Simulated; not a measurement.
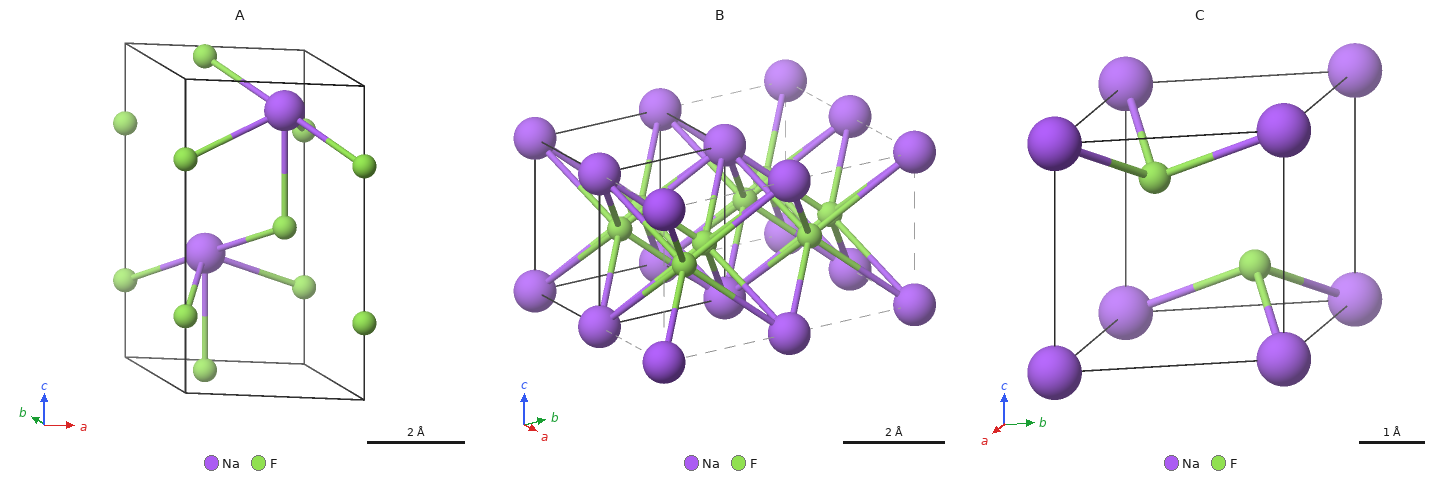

Three structures of NaF$_{2}$, each relaxed to rest (conventional cells in solid outline, small ones repeated, each panel with its own scale). Method: DFT PBE, scalar-relativistic, plane waves, PAW, with collinear spins.

Name the structure in each panel.

Answer. A: 6 atoms a cell on a primitive hexagonal lattice, P6_3mc; B: AlB₂ type, P6/mmm; C: cadmium iodide (CdI₂, 1T) type, P-3m1.

Which of these is lowest in energy, and how far above it do the others lie?

Answer. A, then C (+30 meV/atom) and B (+61 meV/atom), energies at zero smearing.

Collect the results in a table.

Answer.
| panel | structure | E − E(lowest) (meV/atom) | volume (Å³/atom) | gap (eV) |
| --- | --- | --- | --- | --- |
| A | P6_3mc | 0 | 13.7 | metal |
| C | P-3m1 | 30 | 14.3 | metal |
| B | P6/mmm | 61 | 13.1 | metal |

Some of these may be structure types tried for this composition rather than known phases, and the most stable form need not be among them. Gaps are taken on the k-mesh, the band path or extra points of each run.

Run times: 3 timed runs behind this (PBE cell relaxation; inputs of 3 to 6 atoms) needed 2 to 3.1 min of wall time each, on one thread of Arm Neoverse N1 or Arm Neoverse V1. The hosts were shared, and the program was a development build.
